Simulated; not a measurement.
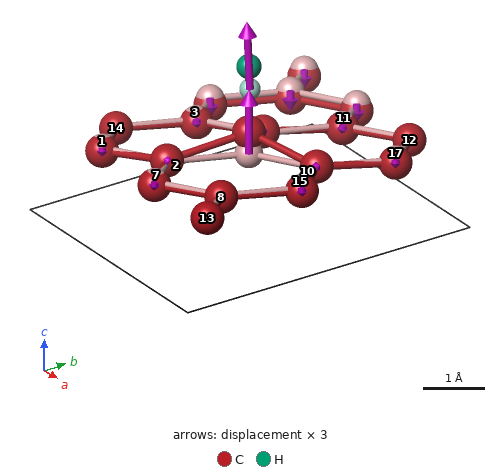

This is a relaxation of a slab of composition HC18. The starting structure is drawn faded, the final one solid; purple arrows show the displacements, magnified 3 times.

A ball-and-stick model of the cell of the calculation, outlined in the plane, without the vacuum (origin shifted), seen slightly off an axis.

It is H on graphene monolayer, set down by a guess. The run was meant to prepare an end point of a later path (adatom hop) calculation, from a guessed geometry; whether the relaxed structure still is that end point isn't judged here.

Theory: DFT PBE, scalar-relativistic, plane waves, PAW. Set-up: plane-wave cutoff 420 eV; k-point mesh 2 × 2 × 1; occupations gaussian; smearing width 0.05 eV; collinear spin; atoms relaxed in a fixed cell; force threshold 0.03 eV/Å; at most 60 steps.

Question: Describe the change and its energy.

Answer: The largest move relative to the structure's centre is that of the H atom, 0.40 Å along the normal (+c). Largest moves by element: H 0.40 Å, C 0.37 Å. The cell stays as it was. Some distances before and after: C–C 1.424 → 1.496 Å, C–H 1.101 → 1.127 Å, C–C 1.424 → 1.407 Å, C–C 1.424 → 1.432 Å. Among the angles between lasting bonds that change: C–C–H 87.9° → 103.5°, C–C–H 90.5° → 103.5°, C–C–H 91.6° → 103.6°. Over 5 accepted moves (6 points after the start) the energy falls by 0.630 eV per cell of the calculation. Largest force component: 2.5 eV/Å at the start, 0.012 eV/Å at the end. The line search rejected the trial step at point 3 of the run, counted from 0. The program noted that the starting moments weren't kept. The run took 65 s on 2 threads of Arm Neoverse V1 (shared host), peak memory 0.89 GiB.

Limits of the set-up: the periodic images lie only 7.4 Å apart, so the values are limited by the cell's size.
